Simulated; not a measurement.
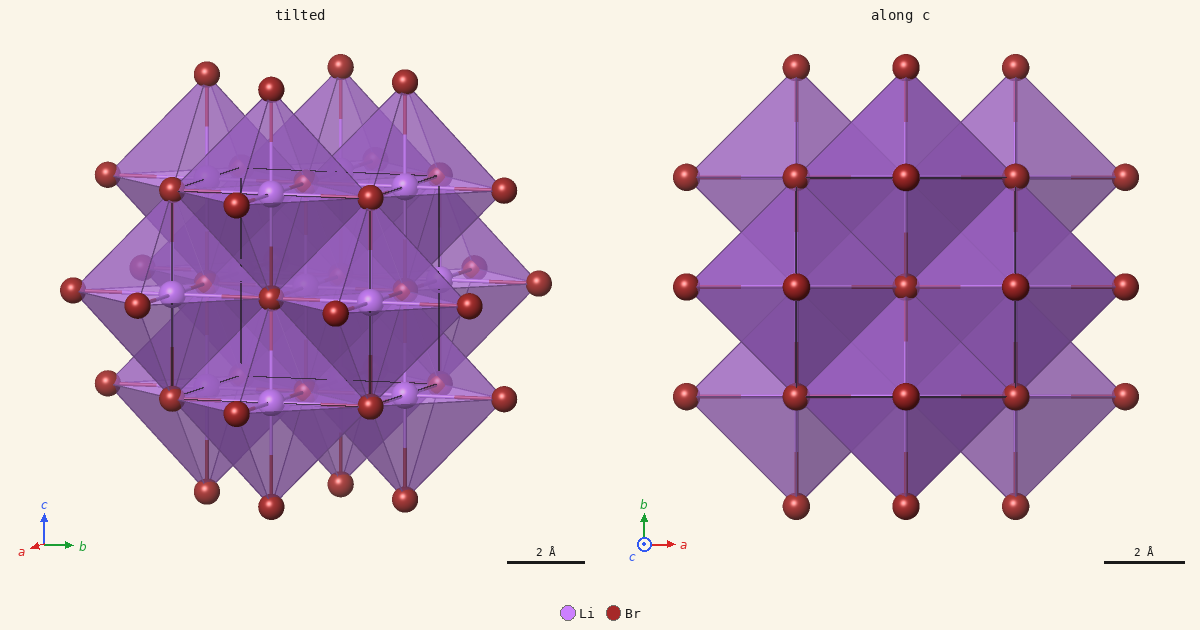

Shown here is a polyhedral view of the crystal, taken slightly off an axis and along the c axis. The wireframe shows the conventional unit cell. Some neighbours outside the box are added. Cell: a = 5.51 Å, b = 5.51 Å, c = 5.51 Å, α = 90.00°, β = 90.00°, γ = 90.00°.

The structure comes from a structure type filled with these elements by a generator (whether the compound takes this form wasn't checked). Earlier steps of the study may have refined or changed the cell and positions. It was the input of a calculation with the program.

Q: Give a description of the structure.

A: The material is LiBr. The atoms follow space group Fm-3m (No. 225); the Bravais lattice is face-centred cubic. Prototype: rock salt (NaCl type). Content of the cell: 4 Li, 4 Br (Z = 4). The polyhedra are LiBr6 octahedra; they share corners and edges. Li is linked to six Br in an octahedral arrangement at about 2.8 Å. Each Br is bonded to six Li in an octahedral arrangement at about 2.8 Å.

Setup: unnamed code, DFT r2SCAN, scalar-relativistic, plane waves, PAW; E_cut = 500 eV, k-points about 0.28 Å⁻¹ apart, Gaussian smearing of 0.02 eV, no spin polarisation.

Q: Is it conducting or gapped at this level?

A: An insulator at this level, with a gap of 5.79 eV, direct.

Q: What are the atomic charges by Bader's partition?

A: Li +0.91 e; Br -0.91 e.

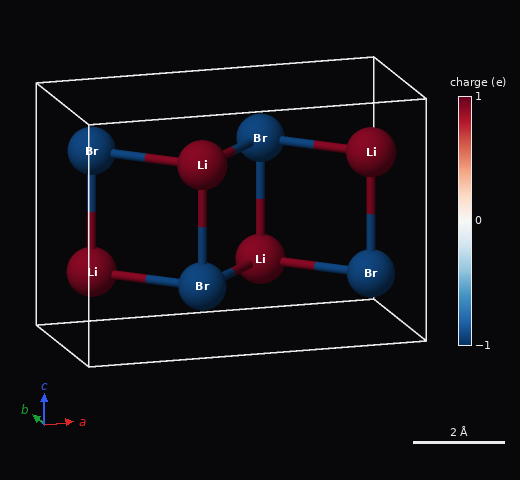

The atoms coloured by those charges. The run's cell of 8 atoms is drawn, so axes and origin can differ from the first picture.

Q: Do the forces and the stress vanish for this geometry?

A: Nearly. All forces vanish to within 0.01 eV/Å. The pressure is -0.5 GPa, so the cell would contract.

Time and hardware: the r2SCAN single point behind this (8 atoms in its input) needed 2.7 min on one thread of Arm Neoverse V1, with a peak memory of 1.1 GiB. Launch command: `dft run input.yaml --threads 1 --pin off --max-ram 2560MiB --backend cpu --events-out ev --progress --plain --runs-dir out`. The host was shared, so the time is rough. The program was a development build.
